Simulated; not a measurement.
**Run report: Zn₃CdTe₄, band-structure calculation**

The run: band-structure calculation of Zn₃CdTe₄ (P-43m, 8 atoms in the cell). Method and program: DFT, PBE with spin-orbit coupling, plane waves, PAW.

The structure was built on a prototype by a generator; it need not be a known phase. The geometry comes from this level: r2SCAN. Figures and captions count atoms from 1; the log counts them from 0 in places.

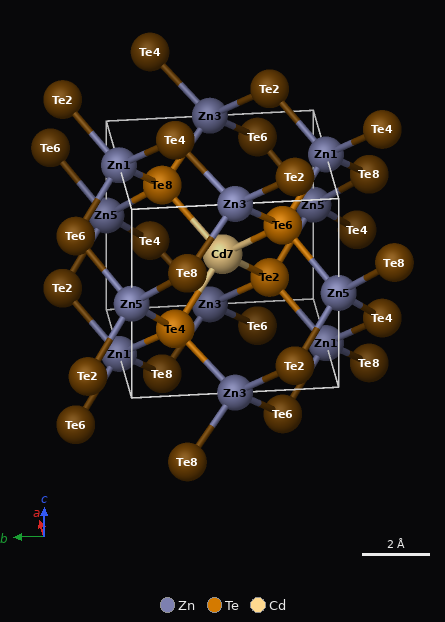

Figure 1. The structure (ball-and-stick view of the cell of the calculation, seen at an oblique angle; neighbours outside the cell are drawn fainter; atoms are numbered from 1 in the order of the input). An atom can appear more than once, as a periodic image. Near neighbours in the periodic cell (some may lie outside the picture): Zn has 4 Te at 2.66 Å; Te has 1 Cd at 2.80 Å and 3 Zn at 2.66 Å; Cd has 4 Te at 2.80 Å.

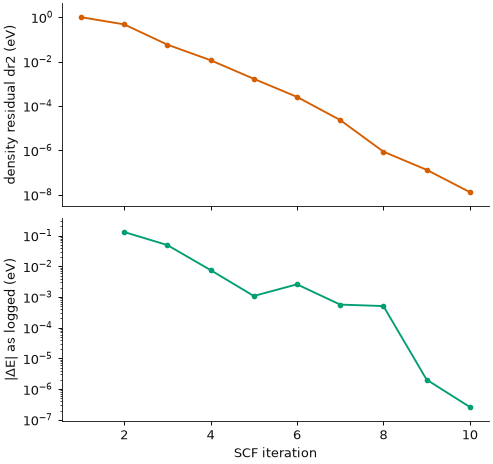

Figure 2. Convergence of the self-consistent field: density residual dr2 and size of the energy change against the SCF iteration. The residual falls at every step.

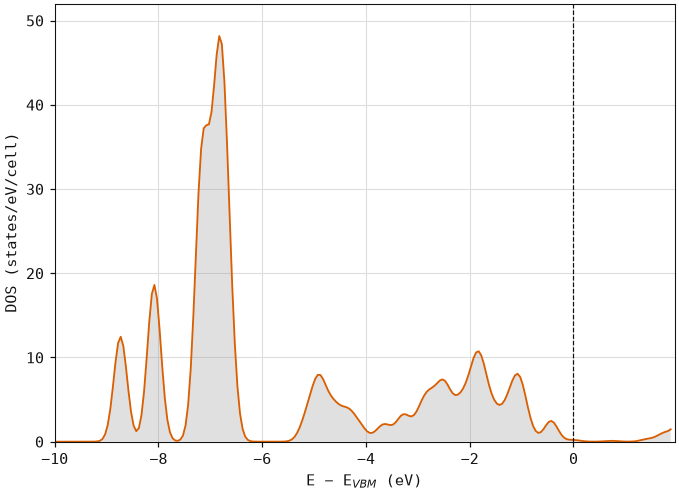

Figure 3. Density of states (the curve is built from the levels of the k mesh with Gaussians 0.3 eV wide, which also blur the band edges), with energies from the valence-band top. There is a gap of 0.73 eV on the k-point mesh. The curves stop near 1.5 eV above the Fermi level, where the computed bands end. Small ripples come from the finite k-point mesh.

These pictures come from the run below.

The input:
```yaml
crystal:
  lattice:
    - [6.2259759376, 0.0, 0.0]
    - [0.0, 6.2259759376, 0.0]
    - [0.0, 0.0, 6.2259759376]
  atoms:
    - { symbol: Zn, position: [0.5, 0.0, 0.0] }
    - { symbol: Te, position: [0.7596352346, 0.2403647654, 0.2403647654] }
    - { symbol: Zn, position: [0.0, 0.5, 0.0] }
    - { symbol: Te, position: [0.2403647654, 0.7596352346, 0.2403647654] }
    - { symbol: Zn, position: [0.0, 0.0, 0.5] }
    - { symbol: Te, position: [0.2403647654, 0.2403647654, 0.7596352346] }
    - { symbol: Cd, position: [0.5, 0.5, 0.5] }
    - { symbol: Te, position: [0.7596352346, 0.7596352346, 0.7596352346] }
kpoints:
  mp_grid: { grid: [4, 4, 4] }
  band_path:
    path: [[0.0, 0.0, 0.0], [0.0, 0.5, 0.0], [0.5, 0.5, 0.0], [0.5, 0.5, 0.5]]
    npoints: 1
hamiltonian:
  xc: pbe
scf:
  occupations: { method: fermi_dirac, width: 0.02 }
  n_extra_bands: 12
magnetization:
  noncollinear: true
  spin_orbit: true
output:
  forces: true
  stress: true
  eigenvalues: true
```

The program's output:
```
scf.n_extra_bands = 12 over 120 filled bands (N_el = 120.0): the run solves 132 bands
Engine: dft, x86_64-unknown-linux-gnu
Pseudopotentials: kind: paw_fr
Pseudopotential: Zn, paw_fr, valence charge 12, recommended cutoff 420 eV (normal), Zn.paw#standard-fr
Pseudopotential: Te, paw_fr, valence charge 16, recommended cutoff 420 eV (normal), Te.paw#standard-fr
Pseudopotential: Cd, paw_fr, valence charge 20, recommended cutoff 420 eV (normal), Cd.paw#standard-fr
Functional definition: PBE
  parameter kappa = 0.804
  parameter beta = 0.06672455060314922
  exchange = pbe_x(kappa = kappa, mu = beta*pi^2/3)
  correlation = pbe_c(beta = beta)
non-collinear run that drives no moment, with spin-orbit: no starting moment large enough to seed its density (crystal.atoms[].spin), no starting occupations that ask for one, no magnetisation constraint and no magnetic field, so the semilocal B_xc is pinned to zero
Crystal: 8 atoms, lattice volume = 241.336 Å³
Basis set: ecut = 420 eV, 4729 PW (Γ), exchange–correlation on 90×90×90 points (8 copies of the dense FFT grid, shifted against one another)
Bands: 132, of which v1, the nominal top of the filled ones, is band 120 counted from 1 (119 counted from 0)
Symmetry: 24 space group operations + 24 with time reversal
Magnetic group: BNS 215.71 (UNI 1573), of the structure as read, at distance tolerance 6.2e-5 Å
k-points: 10 of 64 (time reversal used)
Projection manifold: j_resolved (fully-relativistic pseudo-atomic orbitals)
Non-local potential: Zn, projectors of the file, l = 0: 2, l = 1: 4, l = 2: 6, l = 3: 2
Non-local potential: Te, projectors of the file, l = 0: 2, l = 1: 4, l = 2: 4, l = 3: 4
Non-local potential: Cd, projectors of the file, l = 0: 3, l = 1: 4, l = 2: 4, l = 3: 2
PAW form: soft (Blöchl's): semilocal exchange-correlation on the pseudo side does not see the compensation charge
PAW one-centre angular grid: Zn, 590 points (default); XC on 64 Gauss nodes
PAW one-centre angular grid: Te, 590 points (default); XC on 64 Gauss nodes
PAW one-centre angular grid: Cd, 590 points (default); XC on 64 Gauss nodes
Initial density: superposition of atomic densities (chi_scale 0.1, normalization cell, long waves kept (reshape's long-wave potential 0.01 eV rms))
Initial wavefunctions: pseudopotential atomic-orbital guess
Functional: x = pbe(κ = 0.804, μ = 0.2195149727645171), c = pbe(β = 0.06672455060314922)
SCF iter   1: F=—  HF=-46148.908342 eV  |F-HF|=—  |Δ(HF+E_count)|=         —  Δρ=2.54e-2  dr2=1.00e0  dr2_m=0.00e0 (ungated)  ethr=3.10e-3  |M|=0.00e0 ∫|m|=0.00e0 μB  |m|>n=0.0e0 m-floor=0.0e0 τ_xc=0.0e0  β_m=0.30  ⟨swp⟩=9.7  Hψ=7298  notcnv=0  defer=1
preconditioner: auto → Resta (q_TF=auto, 2.428 Å⁻¹)  ε∞=5.6  [insulator: Δε(μ)=0.709 eV  Ē_g=9.471 eV  σ=0.020 eV  W_gap=1.00  n_scr=56 (ndim 8)  ℏωp=20.3 eV  f_vac=0.087  D(μ)=0.00/eV (n_scr^D=0)  ε∞_Penn≈5.6]
spin=Noncollinear: Resta preconditioning applied to the charge; magnetization (m_x, m_y, m_z) channels mix plain (no charge-response kernel on spin).
SCF iter   2: F=—  HF=-46148.777285 eV  |F-HF|=—  |Δ(HF+E_count)|=   1.31e-1  Δρ=1.68e-2  dr2=4.74e-1  dr2_m=0.00e0 (ungated)  ethr=8.34e-4  |M|=0.00e0 ∫|m|=0.00e0 μB  |m|>n=0.0e0 m-floor=0.0e0 τ_xc=0.0e0  β_m=0.57  ⟨swp⟩=2.0  Hψ=1667  notcnv=0  defer=50
SCF iter   3: F=—  HF=-46148.728084 eV  |F-HF|=—  |Δ(HF+E_count)|=   4.92e-2  Δρ=5.85e-3  dr2=5.78e-2  dr2_m=0.00e0 (ungated)  ethr=3.95e-4  |M|=0.00e0 ∫|m|=0.00e0 μB  |m|>n=0.0e0 m-floor=0.0e0 τ_xc=0.0e0  β_m=0.58  ⟨swp⟩=2.7  Hψ=1996  notcnv=0  defer=50
SCF iter   4: F=—  HF=-46148.720543 eV  |F-HF|=—  |Δ(HF+E_count)|=   7.54e-3  Δρ=2.15e-3  dr2=1.15e-2  dr2_m=0.00e0 (ungated)  ethr=4.82e-5  |M|=0.00e0 ∫|m|=0.00e0 μB  |m|>n=0.0e0 m-floor=0.0e0 τ_xc=0.0e0  β_m=0.59  ⟨swp⟩=2.0  Hψ=2104  notcnv=0  defer=50
SCF iter   5: F=—  HF=-46148.721625 eV  |F-HF|=—  |Δ(HF+E_count)|=   1.08e-3  Δρ=7.04e-4  dr2=1.67e-3  dr2_m=0.00e0 (ungated)  ethr=9.56e-6  |M|=0.00e0 ∫|m|=0.00e0 μB  |m|>n=0.0e0 m-floor=0.0e0 τ_xc=0.0e0  β_m=0.80  ⟨swp⟩=2.0  Hψ=1986  notcnv=0  defer=50
SCF iter   6: F=—  HF=-46148.724216 eV  |F-HF|=—  |Δ(HF+E_count)|=   2.59e-3  Δρ=2.35e-4  dr2=2.56e-4  dr2_m=0.00e0 (ungated)  ethr=1.40e-6  |M|=0.00e0 ∫|m|=0.00e0 μB  |m|>n=0.0e0 m-floor=0.0e0 τ_xc=0.0e0  β_m=0.90  ⟨swp⟩=2.0  Hψ=2034  notcnv=0  defer=50
SCF iter   7: F=—  HF=-46148.723650 eV  |F-HF|=—  |Δ(HF+E_count)|=   5.66e-4  Δρ=8.64e-5  dr2=2.32e-5  dr2_m=0.00e0 (ungated)  ethr=2.13e-7  |M|=0.00e0 ∫|m|=0.00e0 μB  |m|>n=0.0e0 m-floor=0.0e0 τ_xc=0.0e0  β_m=0.95  ⟨swp⟩=2.0  Hψ=2002  notcnv=0  defer=50
SCF iter   8: F=—  HF=-46148.724157 eV  |F-HF|=—  |Δ(HF+E_count)|=   5.07e-4  Δρ=2.42e-5  dr2=8.74e-7  dr2_m=0.00e0 (ungated)  ethr=1.93e-8  |M|=0.00e0 ∫|m|=0.00e0 μB  |m|>n=0.0e0 m-floor=0.0e0 τ_xc=0.0e0  β_m=0.97  ⟨swp⟩=2.0  Hψ=1990  notcnv=0  defer=50
SCF iter   9: F=—  HF=-46148.724159 eV  |F-HF|=—  |Δ(HF+E_count)|=   2.03e-6  Δρ=6.99e-6  dr2=1.33e-7  dr2_m=0.00e0 (ungated)  ethr=7.28e-10  |M|=0.00e0 ∫|m|=0.00e0 μB  |m|>n=0.0e0 m-floor=0.0e0 τ_xc=0.0e0  β_m=0.99  ⟨swp⟩=2.0  Hψ=1982  notcnv=0  defer=50
SCF iter  10: F=-46148.724160 eV  HF=-46148.724160 eV  |F-HF|=2.21e-8  |Δ(HF+E_count)|=   2.61e-7  Δρ=2.17e-6  dr2=1.31e-8  dr2_m=0.00e0 (ungated)  ethr=8.33e-11  |M|=0.00e0 ∫|m|=0.00e0 μB  |m|>n=0.0e0 m-floor=0.0e0 τ_xc=0.0e0  ⟨swp⟩=10.3  Hψ=5874  notcnv=0
SCF 1 converged in 10 iterations: F = -46148.724160 eV  dr2 = 1.31e-8
  greatest PAW one-centre occupation: 1.000 electrons in one spin orbital (limit 2), on the Cd atom at site 6 (counted from 0), in its partial waves of l = 0
NSCF: frozen V_eff on 4 k-points
SCF converged after 10 iterations
Magnetization: |M| = 0.0000 μB,  M = (+0.0000, +0.0000, +0.0000) μB
Absolute magnetization: 0.0000 μB (∫|m|)
  site 0: m = (+0.0000, +0.0000, +0.0000) μB, |m| = 0.0000 μB  (R = 1.10 Å)
  site 1: m = (+0.0000, +0.0000, +0.0000) μB, |m| = 0.0000 μB  (R = 1.10 Å)
  site 2: m = (+0.0000, +0.0000, +0.0000) μB, |m| = 0.0000 μB  (R = 1.10 Å)
  site 3: m = (+0.0000, +0.0000, +0.0000) μB, |m| = 0.0000 μB  (R = 1.10 Å)
  site 4: m = (+0.0000, +0.0000, +0.0000) μB, |m| = 0.0000 μB  (R = 1.10 Å)
  site 5: m = (+0.0000, +0.0000, +0.0000) μB, |m| = 0.0000 μB  (R = 1.10 Å)
  site 6: m = (+0.0000, +0.0000, +0.0000) μB, |m| = 0.0000 μB  (R = 1.15 Å)
  site 7: m = (+0.0000, +0.0000, +0.0000) μB, |m| = 0.0000 μB  (R = 1.10 Å)
Free energy (F): -46148.724160 eV
Harris-Foulkes:  -46148.724160 eV  (|F-HF|=2.21e-8)
Internal energy: -46148.724160 eV  (E = F + TS)
E sigma→0 (E₀):  -46148.724160 eV
Fermi energy:    7.613849 eV
--- Per-component energies (eV) ---
  E_band       = -1616.792394
  E_kinetic    = 1620.962687
  E_local      = -15479.121040  (includes V_loc(G=0)·N_el)
  E_nonlocal   = 634.389461
  E_hartree    = 7826.632626
  E_xc         = -1085.136726
  E_vxc        = -793.311018  (∫ρ·V_xc dr)
  E_paw        = -28231.642405  (= ΣΔE_a)
  E_vpaw       = -3252.970593  (= ΣTr[D̂ρ^β])
  E_aug_tail   = -0.001884  (compensation charges beyond the density's cutoff)
  E_ewald      = -11434.806879
  E_smearing   = -0.000000  (= −TS)
  E_closure    = -0.000000  (closes the sum)
  Σ components = -46148.724160   (vs F -46148.724160, Δ=0.00e0)
--- Forces (eV/Å), atoms counted from 1 ---
  atom   1  Zn    -0.00000000     0.00000000     0.00000000
  atom   2  Te    -0.00277174     0.00277174     0.00277174
  atom   3  Zn    -0.00000000    -0.00000000     0.00000000
  atom   4  Te     0.00277174    -0.00277174     0.00277174
  atom   5  Zn    -0.00000000     0.00000000     0.00000000
  atom   6  Te     0.00277174     0.00277174    -0.00277174
  atom   7  Cd    -0.00000000     0.00000000    -0.00000000
  atom   8  Te    -0.00277174    -0.00277174    -0.00277174
  max |Σ_I F_I| component: 2.52e-16 eV/Å
--- Stress (GPa, compression-positive) ---
        1.387687       0.000000       0.000000
        0.000000       1.387687      -0.000000
       -0.000000      -0.000000       1.387687
  P = ⅓ Tr σ = 1.3877 GPa (13.877 kbar)
--- Band table (eV; the first three rows and the last of 10) ---
  k-point 0: bands = ["-95.1398", "-95.1398", "-60.2512", "-60.2512", "-54.4304", "-54.4304", "-54.4304", "-54.4304", "-29.9997", "-29.9997", "-29.9997", "-29.9997", "-29.9994", "-29.9994", "-29.9994", "-29.9994", "-29.9935", "-29.9935", "-29.9935", "-29.9935", "-29.9934", "-29.9934", "-29.9931", "-29.9931", "-28.5388", "-28.5388", "-28.5386", "-28.5386", "-28.5386", "-28.5386", "-28.5375", "-28.5375", "-28.5301", "-28.5301", "-28.5301", "-28.5301", "-28.5300", "-28.5300", "-28.5297", "-28.5297", "-28.5296", "-28.5296", "-28.5296", "-28.5296", "-28.5289", "-28.5289", "-28.5289", "-28.5289", "-4.5651", "-4.5651", "-3.5932", "-3.5932", "-3.5932", "-3.5932", "-3.5804", "-3.5804", "-1.4782", "-1.4782", "-1.4782", "-1.4782", "-0.8357", "-0.8357", "-0.8357", "-0.8357", "-0.8317", "-0.8317", "0.0334", "0.0334", "0.0334", "0.0334", "0.0499", "0.0499", "0.1454", "0.1454", "0.1454", "0.1454", "0.2019", "0.2019", "0.3418", "0.3418", "0.3571", "0.3571", "0.3948", "0.3948", "0.3948", "0.3948", "0.4517", "0.4517", "0.4517", "0.4517", "0.5853", "0.5853", "0.6054", "0.6054", "0.6054", "0.6054", "2.0436", "2.0436", "2.0436", "2.0436", "2.4953", "2.4953", "4.6950", "4.6950", "4.7372", "4.7372", "4.7372", "4.7372", "5.1005", "5.1005", "5.1005", "5.1005", "5.1136", "5.1136", "6.3689", "6.3689", "7.2412", "7.2412", "7.2412", "7.2412", "7.9727", "7.9727", "9.1411", "9.1411", "9.4614", "9.4614", "9.4758", "9.4758", "9.4758", "9.4758", "9.4884", "9.4884"]
  k-point 1: bands = ["-95.1398", "-95.1398", "-60.2512", "-60.2512", "-54.4304", "-54.4304", "-54.4304", "-54.4304", "-29.9997", "-29.9997", "-29.9997", "-29.9997", "-29.9994", "-29.9994", "-29.9994", "-29.9994", "-29.9936", "-29.9936", "-29.9935", "-29.9935", "-29.9934", "-29.9934", "-29.9932", "-29.9932", "-28.5388", "-28.5388", "-28.5386", "-28.5386", "-28.5385", "-28.5385", "-28.5377", "-28.5377", "-28.5301", "-28.5301", "-28.5300", "-28.5300", "-28.5299", "-28.5299", "-28.5297", "-28.5297", "-28.5297", "-28.5297", "-28.5296", "-28.5296", "-28.5290", "-28.5290", "-28.5290", "-28.5290", "-4.4450", "-4.4450", "-3.7459", "-3.7459", "-3.5929", "-3.5929", "-3.5839", "-3.5839", "-1.4969", "-1.4969", "-1.4736", "-1.4736", "-0.8600", "-0.8600", "-0.8305", "-0.8305", "-0.8280", "-0.8280", "0.0292", "0.0292", "0.0438", "0.0438", "0.0593", "0.0593", "0.1108", "0.1108", "0.1285", "0.1285", "0.2185", "0.2185", "0.3295", "0.3295", "0.3677", "0.3677", "0.3804", "0.3804", "0.4162", "0.4162", "0.4394", "0.4394", "0.4542", "0.4542", "0.5181", "0.5181", "0.5956", "0.5956", "0.6385", "0.6385", "2.0717", "2.0717", "2.3606", "2.3606", "2.8609", "2.8609", "4.3365", "4.3365", "4.6091", "4.6091", "4.7793", "4.7793", "4.8353", "4.8353", "4.9776", "4.9776", "5.3362", "5.3362", "5.5430", "5.5430", "6.3837", "6.3837", "6.7990", "6.7990", "9.1978", "9.1978", "9.3920", "9.3920", "9.8411", "9.8411", "10.1165", "10.1165", "10.2388", "10.2388", "10.2514", "10.2514"]
  k-point 2: bands = ["-95.1398", "-95.1398", "-60.2512", "-60.2512", "-54.4304", "-54.4304", "-54.4304", "-54.4304", "-29.9997", "-29.9997", "-29.9997", "-29.9997", "-29.9995", "-29.9995", "-29.9994", "-29.9994", "-29.9936", "-29.9936", "-29.9935", "-29.9935", "-29.9933", "-29.9933", "-29.9932", "-29.9932", "-28.5388", "-28.5388", "-28.5386", "-28.5386", "-28.5382", "-28.5382", "-28.5379", "-28.5379", "-28.5300", "-28.5300", "-28.5299", "-28.5299", "-28.5298", "-28.5298", "-28.5297", "-28.5297", "-28.5297", "-28.5297", "-28.5294", "-28.5294", "-28.5293", "-28.5293", "-28.5291", "-28.5291", "-4.2005", "-4.2005", "-4.0276", "-4.0276", "-3.5925", "-3.5925", "-3.5833", "-3.5833", "-1.5136", "-1.5136", "-1.4706", "-1.4706", "-0.8795", "-0.8795", "-0.8272", "-0.8272", "-0.8240", "-0.8240", "0.0325", "0.0325", "0.0563", "0.0563", "0.0692", "0.0692", "0.0863", "0.0863", "0.0918", "0.0918", "0.2339", "0.2339", "0.3243", "0.3243", "0.3527", "0.3527", "0.3895", "0.3895", "0.4274", "0.4274", "0.4363", "0.4363", "0.4608", "0.4608", "0.4705", "0.4705", "0.6050", "0.6050", "0.6670", "0.6670", "2.1076", "2.1076", "2.5528", "2.5528", "3.9105", "3.9105", "4.0721", "4.0721", "4.1169", "4.1169", "4.5036", "4.5036", "4.5308", "4.5308", "4.6127", "4.6127", "5.4638", "5.4638", "5.6526", "5.6526", "5.9011", "5.9011", "6.0892", "6.0892", "9.5894", "9.5894", "9.8302", "9.8302", "10.4889", "10.4889", "10.4999", "10.4999", "11.1375", "11.1375", "11.5359", "11.5359"]
  k-point 9: bands = ["-95.1398", "-95.1398", "-60.2512", "-60.2512", "-54.4304", "-54.4304", "-54.4304", "-54.4304", "-29.9997", "-29.9997", "-29.9997", "-29.9997", "-29.9993", "-29.9993", "-29.9993", "-29.9993", "-29.9936", "-29.9936", "-29.9936", "-29.9936", "-29.9933", "-29.9933", "-29.9931", "-29.9931", "-28.5387", "-28.5387", "-28.5383", "-28.5383", "-28.5383", "-28.5383", "-28.5383", "-28.5383", "-28.5301", "-28.5301", "-28.5301", "-28.5301", "-28.5301", "-28.5301", "-28.5296", "-28.5296", "-28.5293", "-28.5293", "-28.5293", "-28.5293", "-28.5291", "-28.5291", "-28.5291", "-28.5291", "-3.8638", "-3.8638", "-3.8638", "-3.8638", "-3.8545", "-3.8545", "-3.7724", "-3.7724", "-1.4806", "-1.4806", "-1.4806", "-1.4806", "-0.8366", "-0.8366", "-0.8235", "-0.8235", "-0.8235", "-0.8235", "0.0223", "0.0223", "0.0223", "0.0223", "0.1180", "0.1180", "0.1180", "0.1180", "0.1716", "0.1716", "0.1953", "0.1953", "0.3249", "0.3249", "0.3855", "0.3855", "0.3855", "0.3855", "0.4728", "0.4728", "0.4728", "0.4728", "0.5077", "0.5077", "0.5545", "0.5545", "0.5545", "0.5545", "0.5869", "0.5869", "2.0046", "2.0046", "2.0215", "2.0215", "2.0215", "2.0215", "2.2397", "2.2397", "5.7568", "5.7568", "5.7568", "5.7568", "5.8209", "5.8209", "6.0013", "6.0013", "6.2813", "6.2813", "6.2813", "6.2813", "6.4920", "6.4920", "6.4920", "6.4920", "8.6587", "8.6587", "8.6750", "8.6750", "8.6750", "8.6750", "8.9065", "8.9065", "11.8758", "11.8758", "11.9212", "11.9212"]
```

Key numbers:

| quantity | value |
| --- | --- |
| outcome | converged |
| space group (tolerance 0.01 Å) | P-43m (215) |
| electrons treated | 120 |
| free energy | −46148.7242 eV |
| Fermi energy | 7.614 eV |
| gap on the k-point mesh | 0.73 eV |
| net moment of the cell | 0.00 μB |
| integrated absolute moment | 0.00 μB |
| pressure | 1.39 GPa |
| largest force (length of the vector) | 0.005 eV/Å |
| hardware | 1 × NVIDIA H100 80GB HBM3, 2 threads of AMD EPYC (Zen 3), 144 GiB of memory available, shared host |
| wall time | 5.8 s (CPU time 8.3 s) |
| peak memory | 1.5 GiB |
